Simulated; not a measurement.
# Run report: GaP, geometry relaxation

The run: geometry relaxation of GaP (I4mm, 2 atoms in the cell). Method and program: DFT, PBE, plane waves, PAW.

The structure was made by a generator; it need not be a known phase. The run did not end well. Figures and captions count atoms from 1; the log counts them from 0 in places.

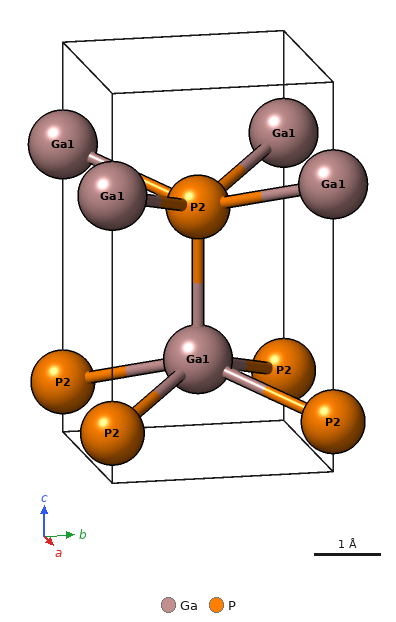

Fig. 1: The input geometry (ball-and-stick view of the cell 2 times as large as that of the calculation, set on its symmetry axes, seen slightly off an axis; atoms are numbered from 1 in the order of the input).

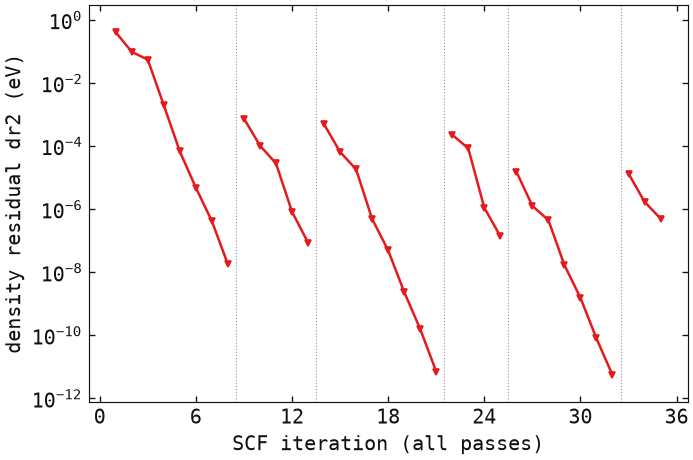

Fig. 2: Convergence of the self-consistent field: density residual dr2 against the SCF iteration. Dotted lines part the SCF passes that the log prints in full.

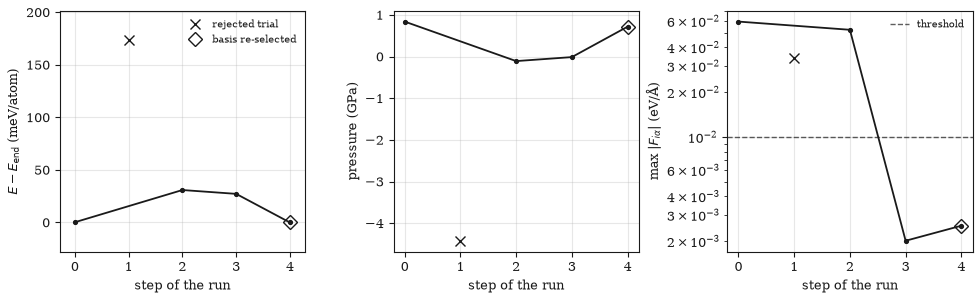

Fig. 3: Progress of the relaxation, step by step (the first geometry is step 0 here and step 1 in the log). The run was cut off at its time limit before the program reported convergence, but its last step already meets the force threshold: the largest component is 0.0025 eV/Å against 0.01 eV/Å. After 3 geometry steps the energy has risen by 27.0 meV per atom. Largest force component: 0.06 eV/Å at the start, 0.0025 eV/Å at the end. The pressure goes from 0.84 to 0.72 GPa. The line search rejected the trial step at point 1 (counted from 0) and went back. The largest moves relative to the cell, 0.009 Å, are those of Ga1 and P2. Largest moves by element: Ga 0.009 Å, P 0.009 Å. A last SCF at the same geometry on a re-selected plane-wave basis shifts the energy by −27.2 meV per atom. (Atoms are counted from 1 in the order of the input.)

The input that produced these results follows, with the program's output.

### Input
```yaml
crystal:
  lattice:
    - [-1.7305814086, 1.7305814086, 3.0646159685]
    - [1.7305814086, -1.7305814086, 3.0646159685]
    - [1.7305814086, 1.7305814086, -3.0646159685]
  atoms:
    - { symbol: Ga, position: [0.7377122559, 0.7377122559, 0.0] }
    - { symbol: P, position: [0.1282879603, 0.1282879603, 0.0] }
  symmetry: { detect: false }
basis:
  ecutwfc: "200 eV"
  precision: f64
kpoints:
  mp_grid: { grid: [22, 22, 22] }
hamiltonian:
  xc: pbe
scf:
  occupations: { method: gaussian, width: 0.1 }
  eigensolver: { kind: davidson }
output:
  forces: true
  eigenvalues: true
  stress: true
relax:
  adjacent_minimum: "off"
  f_tol: 0.01
  max_steps: 80
  cell: { stress_tol: 0.05 }
```

Launched with:
```bash
dft run input.yaml --threads 1 --pin off --max-ram 2560MiB --backend cpu --events-out ev --progress --plain --runs-dir out
```

### The program's output
```
Warning: basis.ecutwfc = 200 eV is below the records' recommended 420 eV, and the density's cutoff is lower with it unless basis.ecutrho_ratio is high enough to keep the records' density cutoff: compare with a run at a higher cutoff
The last accepted step is kept in [file] (removed where the run ends without a failure and the disk answers)
the start keeps a symmetry that the run doesn't impose, so 2 atoms are moved at random by 1.00e-2 Å, to let the relaxation leave a saddle point. relax.escape_saddle: false keeps them in place
Engine: dft, x86_64-unknown-linux-gnu
Pseudopotentials: kind: paw
Pseudopotential: Ga, paw, valence charge 13, recommended cutoff 420 eV (normal), Ga.paw
Pseudopotential: P, paw, valence charge 5, recommended cutoff 420 eV (normal), P.paw
Functional definition: PBE
  parameter kappa = 0.804
  parameter beta = 0.06672455060314922
  exchange = pbe_x(kappa = kappa, mu = beta*pi^2/3)
  correlation = pbe_c(beta = beta)
Crystal: 2 atoms, lattice volume = 36.713 Å³
Basis set: ecut = 200 eV, 243 PW (Γ), exchange–correlation on 40×40×40 points (8 copies of the dense FFT grid, shifted against one another)
Bands: 13, of which v1, the nominal top of the filled ones, is band 9 counted from 1 (8 counted from 0)
Symmetry: 1 space group operations
k-points: 5328 of 10648 (time reversal used)
Non-local potential: Ga, projectors of the file, l = 0: 2, l = 1: 2, l = 2: 3, l = 3: 1
Non-local potential: P, projectors of the file, l = 0: 2, l = 1: 2, l = 2: 2
PAW form: soft (Blöchl's): semilocal exchange-correlation on the pseudo side does not see the compensation charge
PAW one-centre angular grid: Ga, 590 points (default); XC on 64 Gauss nodes
PAW one-centre angular grid: P, 110 points (default); XC on 64 Gauss nodes
Initial density: superposition of atomic densities (neutral atoms: chi_scale 0, normalization atom), corrected by the library's trained network
Initial wavefunctions: pseudopotential atomic-orbital guess
Functional: x = pbe(κ = 0.804, μ = 0.2195149727645171), c = pbe(β = 0.06672455060314922)
SCF iter   1: F=—  HF=-4532.289021 eV  |F-HF|=—  |Δ(HF+E_count)|=         —  Δρ=5.20e-2  dr2=4.08e-1  ethr=1.77e-3  ⟨swp⟩=6.5  Hψ=284333  notcnv=0
preconditioner: auto → Kerker (q_TF=auto, 2.423 Å⁻¹)  [metal: Δε(μ)=0.006 eV  Ē_g=15.234 eV  σ=0.100 eV  W_gap=0.03  n_scr=10 (ndim 8)  ℏωp=26.0 eV  f_vac=0.004  D(μ)=0.79/eV (n_scr^D=0)]
SCF iter   2: F=—  HF=-4530.184866 eV  |F-HF|=—  |Δ(HF+E_count)|=    2.10e0  Δρ=1.44e-2  dr2=9.75e-2  ethr=1.77e-3  ⟨swp⟩=3.5  Hψ=209475  notcnv=0  defer=183
SCF iter   3: F=—  HF=-4530.128361 eV  |F-HF|=—  |Δ(HF+E_count)|=   5.65e-2  Δρ=1.35e-2  dr2=5.53e-2  ethr=5.41e-4  ⟨swp⟩=3.0  Hψ=164015  notcnv=0  defer=2
iter 4 solved again at ethr=1.07e-5 eV; its pass at ethr=3.07e-4 eV (dr2=1.93e-3 eV) is discarded
SCF iter   4: F=—  HF=-4530.106501 eV  |F-HF|=—  |Δ(HF+E_count)|=   2.19e-2  Δρ=2.34e-3  dr2=1.98e-3  ethr=1.07e-5  ⟨swp⟩=2.9  Hψ=269666  notcnv=0
SCF iter   5: F=—  HF=-4530.105758 eV  |F-HF|=—  |Δ(HF+E_count)|=   7.43e-4  Δρ=5.44e-4  dr2=6.76e-5  ethr=1.07e-5  ⟨swp⟩=3.0  Hψ=153148  notcnv=0
SCF iter   6: F=—  HF=-4530.105774 eV  |F-HF|=—  |Δ(HF+E_count)|=   1.62e-5  Δρ=9.88e-5  dr2=4.80e-6  ethr=3.75e-7  ⟨swp⟩=2.8  Hψ=124777  notcnv=0
SCF iter   7: F=—  HF=-4530.105775 eV  |F-HF|=—  |Δ(HF+E_count)|=   1.12e-6  Δρ=2.89e-5  dr2=4.18e-7  ethr=2.66e-8  ⟨swp⟩=3.0  Hψ=133390  notcnv=0
SCF iter   8: F=-4530.105776 eV  HF=-4530.105776 eV  |F-HF|=1.07e-8  |Δ(HF+E_count)|=   2.98e-7  Δρ=6.31e-6  dr2=1.78e-8  ethr=2.32e-9  ⟨swp⟩=3.0  Hψ=139781  notcnv=0
SCF 1 converged in 8 iterations: F = -4530.105776 eV  dr2 = 1.78e-8
  Residual-converged pass: ⟨swp⟩=3.0  Hψ=129116  notcnv=0  max |occ|·‖R‖ = 6.7e-6 eV (tolerance 6.7e-6 eV)  dr2=1.78e-8  dr2_onsite=2.22e-10  max |Δocc| = 6.6e-9
  greatest PAW one-centre occupation: 0.997 electrons in one spin orbital (limit 2), on the Ga atom at site 0 (counted from 0), in its partial waves of l = 2
relax step   1: F+E_penalty+E_count = -4530.10577579 eV  Δ(F+E_penalty+E_count) = +0.000e0 eV  max|allowed force component| = 5.961e-2 eV/Å  Δτ_max = 0.0000 Å  P = +0.841 GPa  Ω = 36.713 Å³  (8 SCF iters, dr2 threshold 1.00e-7 eV, accepted)
Crystal: 2 atoms, lattice volume = 37.045 Å³
Initial density: handed on by an earlier stage of this run
Initial wavefunctions: those handed on with the density
iter 1 solved again at ethr=3.74e-6 eV; its pass at ethr=1.00e-1 eV (dr2=6.73e-4 eV) is discarded
SCF iter   1: F=—  HF=-4529.760396 eV  |F-HF|=—  |Δ(HF+E_count)|=         —  Δρ=2.19e-3  dr2=7.48e-4  ethr=3.74e-6  ⟨swp⟩=5.5  Hψ=384606  notcnv=0
preconditioner: auto → Kerker (q_TF=auto, 2.419 Å⁻¹)  [metal: Δε(μ)=0.000 eV  Ē_g=17.641 eV  σ=0.100 eV  W_gap=0.00  n_scr=10 (ndim 8)  ℏωp=25.9 eV  f_vac=0.006  D(μ)=0.85/eV (n_scr^D=0)]
SCF iter   2: F=—  HF=-4529.758704 eV  |F-HF|=—  |Δ(HF+E_count)|=   1.69e-3  Δρ=6.44e-4  dr2=1.04e-4  ethr=3.74e-6  ⟨swp⟩=3.0  Hψ=153284  notcnv=0
SCF iter   3: F=—  HF=-4529.758608 eV  |F-HF|=—  |Δ(HF+E_count)|=   9.53e-5  Δρ=2.69e-4  dr2=2.84e-5  ethr=5.75e-7  ⟨swp⟩=3.0  Hψ=145886  notcnv=0
iter 4 solved again at ethr=4.57e-9 eV; its pass at ethr=1.58e-7 eV (dr2=8.22e-7 eV) is discarded
SCF iter   4: F=—  HF=-4529.758633 eV  |F-HF|=—  |Δ(HF+E_count)|=   2.44e-5  Δρ=4.71e-5  dr2=8.32e-7  ethr=4.57e-9  ⟨swp⟩=2.5  Hψ=252095  notcnv=0
SCF iter   5: F=-4529.758633 eV  HF=-4529.758633 eV  |F-HF|=8.84e-9  |Δ(HF+E_count)|=   4.22e-8  Δρ=1.40e-5  dr2=8.72e-8  ethr=4.57e-9  ⟨swp⟩=2.5  Hψ=121040  notcnv=0
SCF 2 converged in 5 iterations: F = -4529.758633 eV  dr2 = 8.72e-8
  Residual-converged pass: ⟨swp⟩=3.1  Hψ=137505  notcnv=0  max |occ|·‖R‖ = 9.4e-6 eV (tolerance 9.4e-6 eV)  dr2=8.52e-8  dr2_onsite=4.38e-9  max |Δocc| = 4.2e-9
relax step   2: F+E_penalty+E_count = -4529.75863277 eV  Δ(F+E_penalty+E_count) = +3.471e-1 eV  max|allowed force component| = 3.406e-2 eV/Å  Δτ_max = 0.0055 Å  P = -4.419 GPa  Ω = 37.045 Å³  energy of the carried Pulay correction = -3.429e-1 eV  (5 SCF iters, dr2 threshold 2.00e-7 eV, rejected (line search))
Crystal: 2 atoms, lattice volume = 36.772 Å³
iter 1 solved again at ethr=2.65e-6 eV; its pass at ethr=1.00e-1 eV (dr2=4.77e-4 eV) is discarded
SCF iter   1: F=—  HF=-4530.045631 eV  |F-HF|=—  |Δ(HF+E_count)|=         —  Δρ=1.79e-3  dr2=4.95e-4  ethr=2.65e-6  ⟨swp⟩=5.4  Hψ=381371  notcnv=0
preconditioner: auto → Kerker (q_TF=auto, 2.422 Å⁻¹)  [metal: Δε(μ)=0.000 eV  Ē_g=17.762 eV  σ=0.100 eV  W_gap=0.00  n_scr=10 (ndim 8)  ℏωp=26.0 eV  f_vac=0.004  D(μ)=0.83/eV (n_scr^D=0)]
SCF iter   2: F=—  HF=-4530.044487 eV  |F-HF|=—  |Δ(HF+E_count)|=   1.14e-3  Δρ=5.16e-4  dr2=6.54e-5  ethr=2.65e-6  ⟨swp⟩=3.0  Hψ=152049  notcnv=0
SCF iter   3: F=—  HF=-4530.044425 eV  |F-HF|=—  |Δ(HF+E_count)|=   6.26e-5  Δρ=2.17e-4  dr2=1.83e-5  ethr=3.63e-7  ⟨swp⟩=3.0  Hψ=146559  notcnv=0
iter 4 solved again at ethr=2.68e-9 eV; its pass at ethr=1.02e-7 eV (dr2=4.83e-7 eV) is discarded
SCF iter   4: F=—  HF=-4530.044449 eV  |F-HF|=—  |Δ(HF+E_count)|=   2.45e-5  Δρ=3.72e-5  dr2=4.89e-7  ethr=2.68e-9  ⟨swp⟩=2.5  Hψ=252370  notcnv=0
SCF iter   5: F=—  HF=-4530.044449 eV  |F-HF|=—  |Δ(HF+E_count)|=   1.78e-8  Δρ=1.08e-5  dr2=4.95e-8  ethr=2.68e-9  ⟨swp⟩=2.6  Hψ=121593  notcnv=0
SCF iter   6: F=—  HF=-4530.044449 eV  |F-HF|=—  |Δ(HF+E_count)|=   1.20e-8  Δρ=2.17e-6  dr2=2.38e-9  ethr=2.75e-10  ⟨swp⟩=3.0  Hψ=137729  notcnv=0
SCF iter   7: F=—  HF=-4530.044449 eV  |F-HF|=—  |Δ(HF+E_count)|=  8.63e-10  Δρ=6.03e-7  dr2=1.58e-10  ethr=1.32e-11  ⟨swp⟩=3.0  Hψ=133251  notcnv=0
SCF iter   8: F=-4530.044449 eV  HF=-4530.044449 eV  |F-HF|=3.64e-12  |Δ(HF+E_count)|=  5.82e-11  Δρ=1.28e-7  dr2=7.07e-12  ethr=1.00e-12  ⟨swp⟩=3.0  Hψ=134572  notcnv=0
SCF 3 converged in 8 iterations: F = -4530.044449 eV  dr2 = 7.07e-12
  Residual-converged pass: ⟨swp⟩=4.1  Hψ=184695  notcnv=0  max |occ|·‖R‖ = 1.0e-8 eV (tolerance 1.0e-8 eV)  dr2=7.03e-12  dr2_onsite=5.25e-13  max |Δocc| = 4.7e-9
relax step   3: F+E_penalty+E_count = -4530.04444938 eV  Δ(F+E_penalty+E_count) = +6.133e-2 eV  max|allowed force component| = 5.252e-2 eV/Å  Δτ_max = 0.0013 Å  P = -0.107 GPa  Ω = 36.772 Å³  energy of the carried Pulay correction = -6.159e-2 eV  (8 SCF iters, accepted)
Crystal: 2 atoms, lattice volume = 36.766 Å³
iter 1 solved again at ethr=7.92e-7 eV; its pass at ethr=1.00e-1 eV (dr2=1.43e-4 eV) is discarded
SCF iter   1: F=—  HF=-4530.051732 eV  |F-HF|=—  |Δ(HF+E_count)|=         —  Δρ=9.25e-4  dr2=2.28e-4  ethr=7.92e-7  ⟨swp⟩=5.8  Hψ=390201  notcnv=0
preconditioner: auto → Kerker (q_TF=auto, 2.422 Å⁻¹)  [metal: Δε(μ)=0.000 eV  Ē_g=17.700 eV  σ=0.100 eV  W_gap=0.00  n_scr=10 (ndim 8)  ℏωp=26.0 eV  f_vac=0.004  D(μ)=0.83/eV (n_scr^D=0)]
SCF iter   2: F=—  HF=-4530.051724 eV  |F-HF|=—  |Δ(HF+E_count)|=   7.56e-6  Δρ=5.30e-4  dr2=8.49e-5  ethr=7.92e-7  ⟨swp⟩=2.0  Hψ=117823  notcnv=0
iter 3 solved again at ethr=5.95e-9 eV; its pass at ethr=4.72e-7 eV (dr2=1.07e-6 eV) is discarded
SCF iter   3: F=—  HF=-4530.051745 eV  |F-HF|=—  |Δ(HF+E_count)|=   2.06e-5  Δρ=6.88e-5  dr2=1.11e-6  ethr=5.95e-9  ⟨swp⟩=3.2  Hψ=261231  notcnv=0
SCF iter   4: F=-4530.051745 eV  HF=-4530.051745 eV  |F-HF|=4.44e-8  |Δ(HF+E_count)|=   1.40e-7  Δρ=1.91e-5  dr2=1.39e-7  ethr=5.95e-9  ⟨swp⟩=2.0  Hψ=117835  notcnv=0
SCF 4 converged in 4 iterations: F = -4530.051745 eV  dr2 = 1.39e-7
  Residual-converged pass: ⟨swp⟩=3.0  Hψ=140665  notcnv=0  max |occ|·‖R‖ = 8.8e-6 eV (tolerance 8.8e-6 eV)  dr2=1.39e-7  dr2_onsite=4.09e-8  max |Δocc| = 1.1e-8
relax step   4: F+E_penalty+E_count = -4530.05174488 eV  Δ(F+E_penalty+E_count) = -7.296e-3 eV  max|allowed force component| = 2.017e-3 eV/Å  Δτ_max = 0.0082 Å  P = -0.012 GPa  Ω = 36.766 Å³  energy of the carried Pulay correction = -5.474e-2 eV  (4 SCF iters, dr2 threshold 1.72e-7 eV, accepted)
Initial wavefunctions: pseudopotential atomic-orbital guess (no wavefunctions were taken with the density)
iter 1 solved again at ethr=7.03e-8 eV; its pass at ethr=1.00e-1 eV (dr2=1.27e-5 eV) is discarded
SCF iter   1: F=—  HF=-4530.106257 eV  |F-HF|=—  |Δ(HF+E_count)|=         —  Δρ=3.18e-4  dr2=1.56e-5  ethr=7.03e-8  ⟨swp⟩=10.5  Hψ=603031  notcnv=0
preconditioner: auto → Kerker (q_TF=auto, 2.422 Å⁻¹)  [metal: Δε(μ)=0.008 eV  Ē_g=17.701 eV  σ=0.100 eV  W_gap=0.05  n_scr=10 (ndim 8)  ℏωp=26.0 eV  f_vac=0.004  D(μ)=0.83/eV (n_scr^D=0)]
iter 2 solved again at ethr=6.99e-9 eV; its pass at ethr=7.03e-8 eV (dr2=1.26e-6 eV) is discarded
SCF iter   2: F=—  HF=-4530.106244 eV  |F-HF|=—  |Δ(HF+E_count)|=   1.26e-5  Δρ=7.50e-5  dr2=1.27e-6  ethr=6.99e-9  ⟨swp⟩=2.0  Hψ=277244  notcnv=0
SCF iter   3: F=—  HF=-4530.106242 eV  |F-HF|=—  |Δ(HF+E_count)|=   1.89e-6  Δρ=3.17e-5  dr2=4.50e-7  ethr=6.99e-9  ⟨swp⟩=3.0  Hψ=153133  notcnv=0
SCF iter   4: F=—  HF=-4530.106242 eV  |F-HF|=—  |Δ(HF+E_count)|=   4.48e-8  Δρ=6.31e-6  dr2=1.69e-8  ethr=2.50e-9  ⟨swp⟩=2.9  Hψ=126150  notcnv=0
SCF iter   5: F=—  HF=-4530.106242 eV  |F-HF|=—  |Δ(HF+E_count)|=   5.68e-9  Δρ=1.83e-6  dr2=1.55e-9  ethr=9.41e-11  ⟨swp⟩=3.0  Hψ=129513  notcnv=0
SCF iter   6: F=—  HF=-4530.106242 eV  |F-HF|=—  |Δ(HF+E_count)|=  3.64e-11  Δρ=3.90e-7  dr2=7.95e-11  ethr=8.61e-12  ⟨swp⟩=2.7  Hψ=122928  notcnv=0
SCF iter   7: F=-4530.106242 eV  HF=-4530.106242 eV  |F-HF|=3.64e-12  |Δ(HF+E_count)|=  4.37e-11  Δρ=1.17e-7  dr2=5.48e-12  ethr=1.00e-12  ⟨swp⟩=2.9  Hψ=125853  notcnv=0
SCF 5 converged in 7 iterations: F = -4530.106242 eV  dr2 = 5.48e-12
  Residual-converged pass: ⟨swp⟩=4.2  Hψ=187845  notcnv=0  max |occ|·‖R‖ = 1.0e-8 eV (tolerance 1.0e-8 eV)  dr2=5.34e-12  dr2_onsite=7.84e-14  max |Δocc| = 1.2e-10
relax step   5: F+E_penalty+E_count = -4530.10624205 eV  Δ(F+E_penalty+E_count) = -5.450e-2 eV  max|allowed force component| = 2.545e-3 eV/Å  Δτ_max = 0.0000 Å  P = +0.719 GPa  Ω = 36.766 Å³  stress off target by 9.02e-1 GPa  SCF on the basis re-selected at this cell (its energy is not comparable with the rows above)  (7 SCF iters)
basis re-selected at this cell: Δ(F+E_penalty+E_count) = -5.450e-2 eV, ΔP = +0.730 GPa vs the last step (what re-selecting the basis moved, of the pressure what is left beyond the Pulay correction that the steps carried, after the strain that the cell walked since its last selection, with what the two solves' SCF thresholds leave and, on support functions, any second-order correction that the steps lacked; it is no measure of the basis error at this ecutwfc). This SCF's stress stands 9.02e-1 GPa from its target on what of the cell is left free (relax.cell.stress_tol is 5.00e-2 GPa) and its largest allowed force component is 2.55e-3 eV/Å (relax.f_tol is 1.00e-2 eV/Å): not within both, so this SCF does not close the relaxation
Crystal: 2 atoms, lattice volume = 36.812 Å³
iter 1 solved again at ethr=4.32e-7 eV; its pass at ethr=1.00e-1 eV (dr2=7.77e-5 eV) is discarded
SCF iter   1: F=—  HF=-4530.059088 eV  |F-HF|=—  |Δ(HF+E_count)|=         —  Δρ=2.96e-4  dr2=1.34e-5  ethr=4.32e-7  ⟨swp⟩=5.3  Hψ=313936  notcnv=0
preconditioner: auto → Kerker (q_TF=auto, 2.422 Å⁻¹)  [metal: Δε(μ)=0.006 eV  Ē_g=17.681 eV  σ=0.100 eV  W_gap=0.03  n_scr=10 (ndim 8)  ℏωp=26.0 eV  f_vac=0.004  D(μ)=0.83/eV (n_scr^D=0)]
SCF iter   2: F=—  HF=-4530.059082 eV  |F-HF|=—  |Δ(HF+E_count)|=   5.27e-6  Δρ=8.35e-5  dr2=1.72e-6  ethr=7.44e-8  ⟨swp⟩=3.0  Hψ=152045  notcnv=0
SCF iter   3: F=—  HF=-4530.059081 eV  |F-HF|=—  |Δ(HF+E_count)|=   1.72e-6  Δρ=3.57e-5  dr2=5.01e-7  ethr=9.58e-9  ⟨swp⟩=3.0  Hψ=147470  notcnv=0
```

### Trajectory as extended XYZ (Å, eV, eV/Å), 5 frames, from step=1 to step=5
```
2
Lattice="-1.7306 1.7306 3.0646 1.7306 -1.7306 3.0646 1.7306 1.7306 -3.0646" Properties=species:S:1:pos:R:3:forces:R:3 step=1 energy=-4530.10578 pressure_GPa=0.84
Ga    0.0009   -0.0097    4.5195    0.0031   0.0596   0.0005
P     0.0019    0.0088    0.7906   -0.0031  -0.0596  -0.0005
2
Lattice="-1.7335 1.7266 3.0807 1.7329 -1.7387 3.0872 1.7335 1.7387 -3.0876" Properties=species:S:1:pos:R:3:forces:R:3 step=2 energy=-4529.75863 pressure_GPa=-4.42 accepted=F
Ga    0.0006   -0.0153    4.5525    0.0017   0.0340  -0.0126
P     0.0016    0.0039    0.7912   -0.0018  -0.0341   0.0125
2
Lattice="-1.7311 1.7297 3.0675 1.7310 -1.7322 3.0688 1.7311 1.7322 -3.0689" Properties=species:S:1:pos:R:3:forces:R:3 step=3 energy=-4530.04445 pressure_GPa=-0.11
Ga    0.0009   -0.0106    4.5255    0.0027   0.0525  -0.0015
P     0.0018    0.0075    0.7907   -0.0027  -0.0525   0.0015
2
Lattice="-1.7309 1.7310 3.0678 1.7310 -1.7308 3.0677 1.7310 1.7308 -3.0677" Properties=species:S:1:pos:R:3:forces:R:3 step=4 energy=-4530.05174 pressure_GPa=-0.01
Ga    0.0014   -0.0004    4.5246    0.0000   0.0007   0.0020
P     0.0014   -0.0003    0.7910    0.0000  -0.0007  -0.0020
2
Lattice="-1.7309 1.7310 3.0678 1.7310 -1.7308 3.0677 1.7310 1.7308 -3.0677" Properties=species:S:1:pos:R:3:forces:R:3 step=5 energy=-4530.10624 pressure_GPa=0.72
Ga    0.0014   -0.0004    4.5246    0.0000   0.0006   0.0025
P     0.0014   -0.0003    0.7910    0.0000  -0.0006  -0.0025
```

### What the run reported

```json
{"quantity": "outcome", "value": "stopped at the time limit"}
{"quantity": "space group (tolerance 0.01 Å)", "value": "I4mm (107)"}
{"quantity": "final cell", "value": "a = 3.925 Å, b = 3.925 Å, c = 3.925 Å, α = 127.66°, β = 127.66°, γ = 77.18°"}
{"quantity": "hardware", "value": "1 thread of Intel Xeon (Granite Rapids), 176 GiB of memory available, shared host"}
{"quantity": "wall time", "value": "6.3 min"}
{"quantity": "peak memory", "value": "1 GiB"}
```

Settings noted for this run: scf.eigensolver.kind set to davidson; basis.precision set to f64; basis.ecutwfc set to 200 eV (from 420); crystal.symmetry set to {"detect": false}. The run was cut off by its time limit, so the output is incomplete. Notes on the run: the cutoff is below the recommended one.
